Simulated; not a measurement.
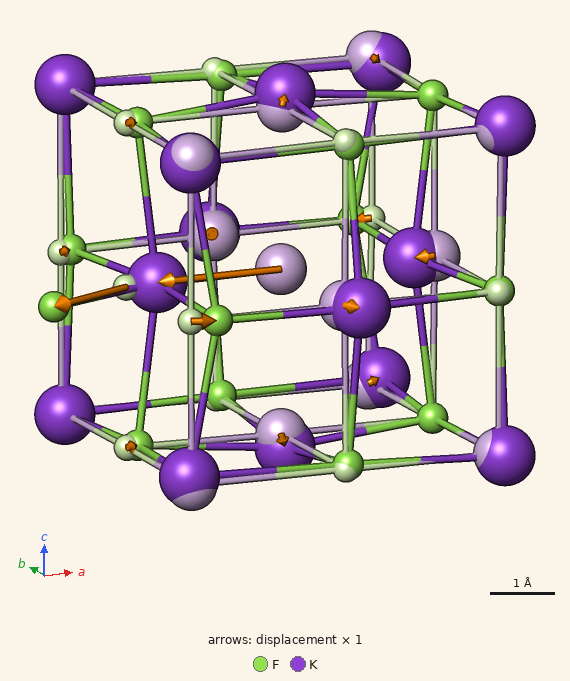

A relaxation of a defect cell of composition F32K32. The starting structure is drawn faded, the final one solid; orange arrows show the displacements, at their true length.

The picture is a ball-and-stick view of the atoms within 5.0 Å of the atom that moves most (axes of the cell of the calculation (origin shifted)), seen slightly off an axis.

All numbers below come from an electronic-structure code, DFT, PBEsol, PAW, plane waves. Set-up: plane-wave cutoff 420 eV; k-point mesh 1 × 1 × 1; mesh shifted by (0.25, 0.25, 0.25); no spin polarisation; atoms relaxed in a fixed cell; force threshold 0.03 eV/Å; at most 80 steps.

Question: What happened in the run?

Answer: The atom that moves furthest is a K atom (2.14 Å along −a). By element the largest moves are K 2.14 Å, F 1.73 Å. The lattice vectors keep their values. Some distances before and after: K–K 2.608 → 4.409 Å, F–K 3.756 → 2.649 Å, F–K 3.736 → 2.645 Å, F–K 3.724 → 2.634 Å. New near contacts form: F–K (3.72 → 2.63 Å), F–K (3.74 → 2.65 Å), F–K (3.76 → 2.65 Å), F–K (3.80 → 2.81 Å). The energy falls by 6.874 eV per cell of the calculation in 17 geometry steps. The largest force component goes from 3.3 to 0.025 eV/Å. Cost: 18 s on 1 × NVIDIA GB300 Max-Q with 8 threads of Arm Neoverse-V2, peak memory 1.8 GiB.
